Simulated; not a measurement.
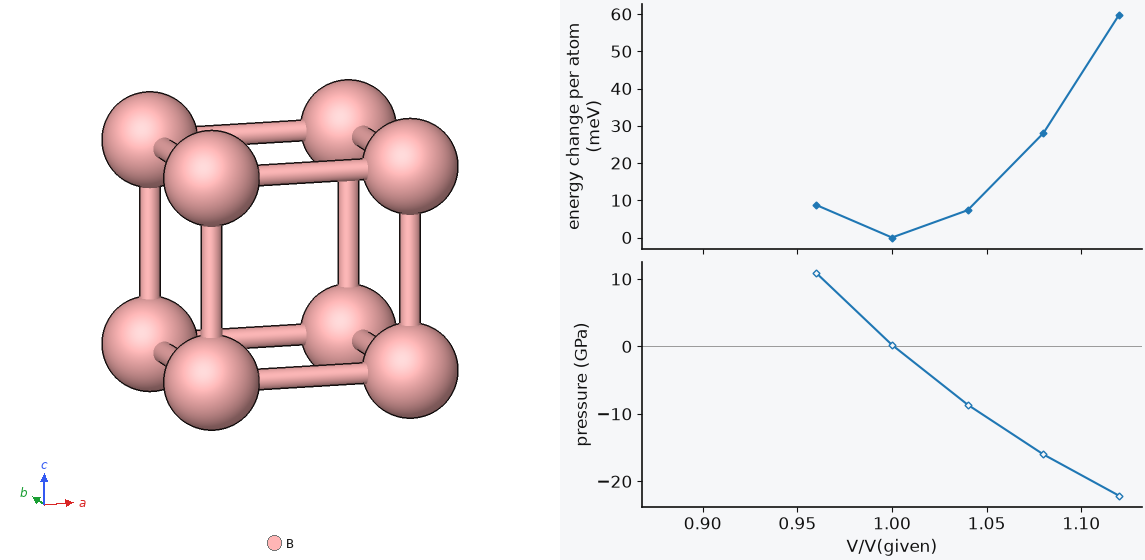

Plotted: energy change per atom and pressure against V/V(given) for B, space group Pm-3m (No. 221). The conventional cell is drawn beside the plot.

Cell as given: a = 1.876 Å, b = 1.876 Å, c = 1.876 Å, α = 90.00°, β = 90.00°, γ = 90.00°; 1 atom.

Calculation: plane-wave DFT, scalar-relativistic PAW made under PBE with cores redone for the functional, no dispersion; the given relaxed cell is scaled uniformly, energy at zero smearing counts from the unscaled cell, pressure at the given Fermi-Dirac smearing is positive in compression. Level: PBEsol, no spin polarisation.

wave cutoff 420 eV; smearing width 0.1 eV; k mesh 19×19×19.

V(given) is 6.61 Å³/atom.

The points at V/V(given) 0.88 and 0.92 are left out of the plot. What values does the calculation give there?

```tsv
V/V(given)	energy change per atom (meV)	pressure (GPa)
0.88	88.00	39.17
0.92	36.75	23.71
```

Timing: 7 timed runs behind this (PBEsol equation of state) needed 0.48 to 0.65 s of wall time each (median 0.63 s), on 2 threads of Arm Neoverse V2. The hosts were shared, so the times are rough. The program was a development build.
